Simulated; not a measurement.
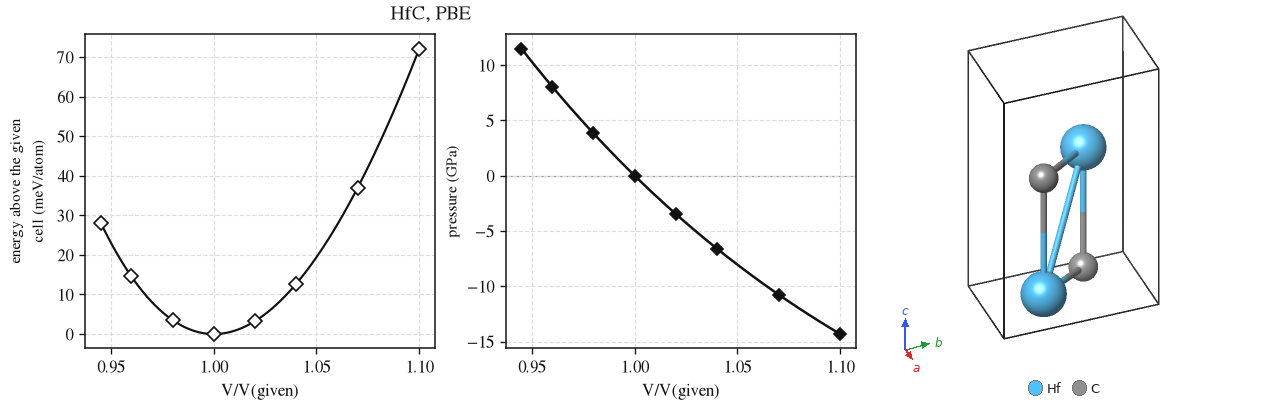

Method: plane-wave density functional theory, PAW datasets, Gaussian smearing 0.05 eV: equation of state, the given cell scaled in volume with shape and atoms relaxed at each volume (as far as symmetry leaves them free); third-order Birch-Murnaghan fit. Level: PBE, no spin polarisation.

- PAW set: soft_2
- wave cutoff: 420 eV
- k mesh: 12×12×6

Cell as given: a = 3.851 Å, b = 3.851 Å, c = 4.643 Å, α = 90.00°, β = 90.00°, γ = 120.00°; 4 atoms.

Figure. Energy above the given cell and pressure against V/V(given) for HfC, space group P6_3mc (No. 186) (cell built by us, not taken from a database). The conventional cell is drawn beside the plot.

V(given) is 14.91 Å³/atom.

A third-order Birch–Murnaghan fit gives V0 = 14.91 Å³/atom, B0 = 182 GPa and B′ = 3.9. The energy above the given cell is 28.19 meV/atom at V/V(given) 0.945 and 72.12 meV/atom at 1.100; the lowest computed point is at V/V(given) 1.000 (0.00 meV/atom), and no other minimum shows. The pressure falls from 11.5 GPa at V/V(given) 0.945 to −14.3 GPa at 1.100, and changes sign near 1.000. The solid is metallic at every point.

Wall times with 4 atoms in the input, where recorded: PBE fixed-volume relaxation (7 runs), 17 to 36 s each; PBE single point, 49 s. They ran on 2 threads of Arm Neoverse V2. The times give a sense of scale, and aren't a controlled comparison. The hosts were shared with other jobs. The program was a development build.
